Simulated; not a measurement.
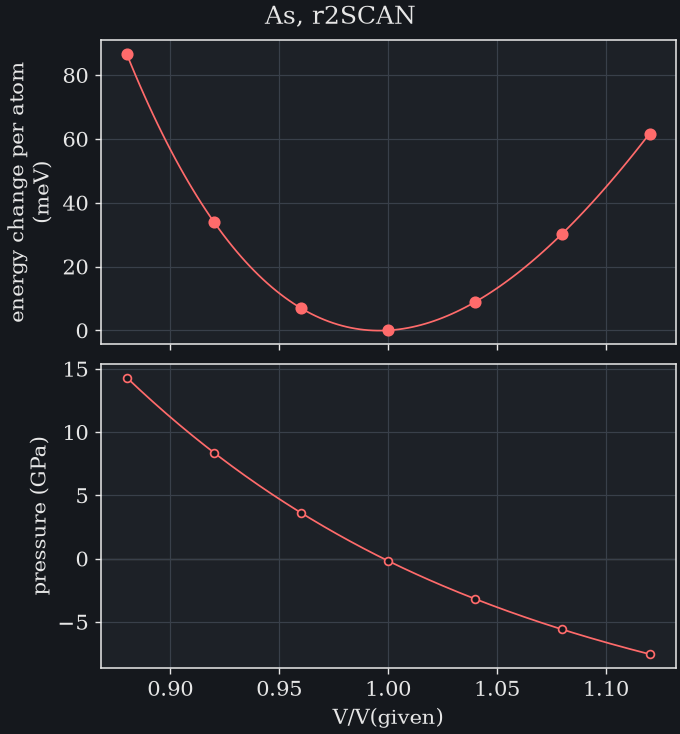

Plotted: energy change per atom and pressure against V/V(given) for As, space group Im-3m (No. 229).

Structure:
```xyz
1
Lattice="-1.6753 1.6753 1.6753 1.6753 -1.6753 1.6753 1.6753 1.6753 -1.6753" Properties=species:S:1:pos:R:3 pbc="T T T"
As    0.0000    0.0000    0.0000
```

Method: plane-wave DFT, scalar-relativistic PAW made under PBE with cores redone for the functional, no dispersion; the given relaxed cell is scaled uniformly, energy at zero smearing counts from the unscaled cell, pressure at the given Fermi-Dirac smearing is positive in compression. Level: r2SCAN, no spin polarisation.

wave cutoff 500 eV; smearing width 0.1 eV; k mesh 15×15×15.

V(given) is 18.81 Å³/atom.

Q: What equilibrium volume and bulk modulus follow from the curve?

A: A third-order Birch–Murnaghan fit gives V0 = 18.73 Å³/atom, B0 = 85.7 GPa and B′ = 4.9.

Q: Read off the course of the pressure.

A: It falls from 14.31 GPa at V/V(given) 0.88 to −7.55 GPa at 1.12, and changes sign near 1.00.

The computed values:

| V/V(given) | energy change per atom (meV) | pressure (GPa) |
| --- | --- | --- |
| 0.88 | 86.59 | 14.31 |
| 0.92 | 34.07 | 8.38 |
| 0.96 | 6.89 | 3.62 |
| 1.00 | 0.00 | −0.18 |
| 1.04 | 8.95 | −3.19 |
| 1.08 | 30.32 | −5.60 |
| 1.12 | 61.64 | −7.55 |

Time and hardware: 7 timed runs behind this (r2SCAN equation of state) took 3.9 to 8.2 s of wall time each (median 6.9 s), on one thread of Intel Xeon Platinum 8259CL (Skylake/Cascade Lake). Launch command: `dft run input.yaml --threads 1 --pin off --max-ram 3584MiB --backend cpu --events-out ev --progress --plain --runs-dir out`. The hosts were shared, so the times are rough. The program was a development build.
